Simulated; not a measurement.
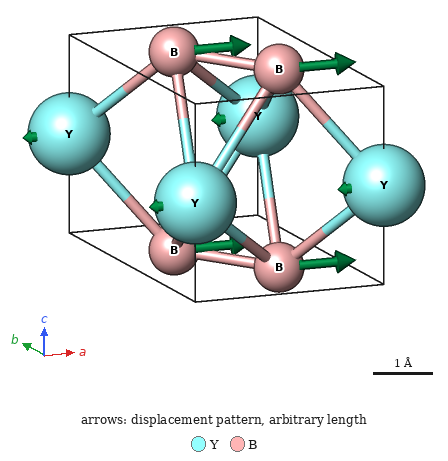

Phonons of crystalline YB2 (a generated structure), at the zone centre. The optical levels lie at 344 (×2), 361, 585, 603 (×2) cm⁻¹. One mode is drawn. Displacements are drawn as green arrows; their common scale and sign are arbitrary. Style: ball-and-stick. Shown: the cell of the calculation, from a free direction.

Theory: DFT PBE, scalar-relativistic, plane waves, PAW. (plane-wave cutoff 420 eV; k-point mesh 18 × 18 × 12; occupations fermi dirac; smearing width 0.15 eV; no spin polarisation)

The frequencies depend somewhat on the k-mesh and the smearing.

> To which level does it belong?

The level at 344 cm⁻¹. This is the E₁u mode (doubly degenerate; one member of the set is drawn), the lowest optical level, infrared-active by symmetry. The B sublattice moves against the Y sublattice, along a; the kinetic energy is shared as B 80 %, Y 20 %. The crystal is a metal, so free carriers screen the infrared response.

The PBE phonon run behind this took 93 s (wall time) on one thread of Arm Neoverse V2, with a peak memory of 1.1 GiB. Command: `dft run input.yaml --threads 1 --pin off --max-ram 2048MiB --backend cpu --events-out ev --progress --plain --runs-dir out`. The host was shared with other jobs. The program was a development build.
